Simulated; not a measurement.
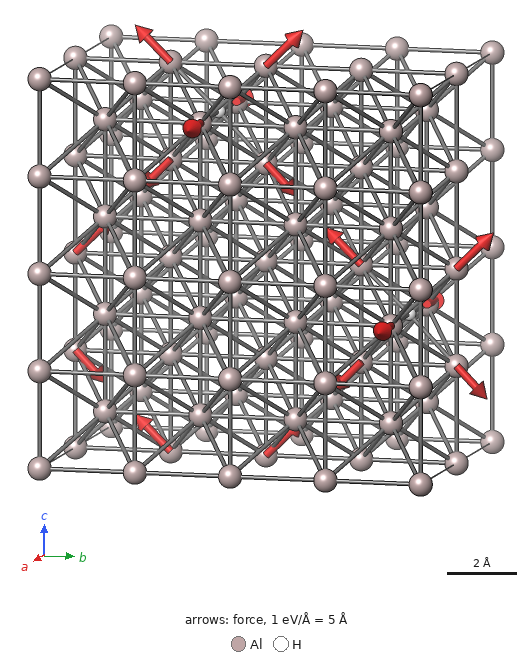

Starting geometry of a defect cell of composition Al32H with the computed forces as red arrows. Style: ball-and-stick. Shown: the conventional cell (2 times the calculation's cell), slightly off an axis. Lengths and directions refer to the drawn axes.

It is an interstitial H in fcc Al. The run was meant to prepare an end point of a later path (interstitial hop) calculation, from a guessed geometry; whether the relaxed structure still is that end point isn't judged here.

Level of theory: DFT PBE, scalar-relativistic, plane waves, PAW. (plane-wave cutoff 420 eV; k-point mesh 2 × 2 × 2; occupations gaussian; smearing width 0.15 eV; no spin polarisation; atoms relaxed in a fixed cell; force threshold 0.03 eV/Å; at most 60 steps)

Is this structure relaxed? If not, where do the atoms go?

Answer. It isn't relaxed: the largest force vector, on an Al atom, is 0.32 eV/Å. The atoms end up moving mostly along the starting forces (cosine between the two patterns 0.98). The atom that moves furthest is an Al atom (0.039 Å along [0 1 1]). H stays in place. The lattice vectors keep their values. Among the contacts that change: Al–Al 2.864 → 2.919 Å, Al–H 1.987 → 2.026 Å, Al–H 2.003 → 2.041 Å, Al–H 2.023 → 2.060 Å. After 1 accepted move (4 points after the start) the energy has fallen by 36.1 meV per cell of the calculation. The largest force component goes from 0.32 to 0.02 eV/Å. The line search rejected the trial step at point 3 of the run, counted from 0. 2 steps only repeated the SCF at the same geometry. The forces were under the threshold at step 1 (counted from 0), but the run went on from there. Cost: 31 s on 2 threads of Arm Neoverse V2, on a shared host, peak memory 0.99 GiB.

Limits of the set-up: the k-point mesh may be coarse for a cell with partly filled bands; the periodic images lie only 8.1 Å apart, so the values are limited by the cell's size.
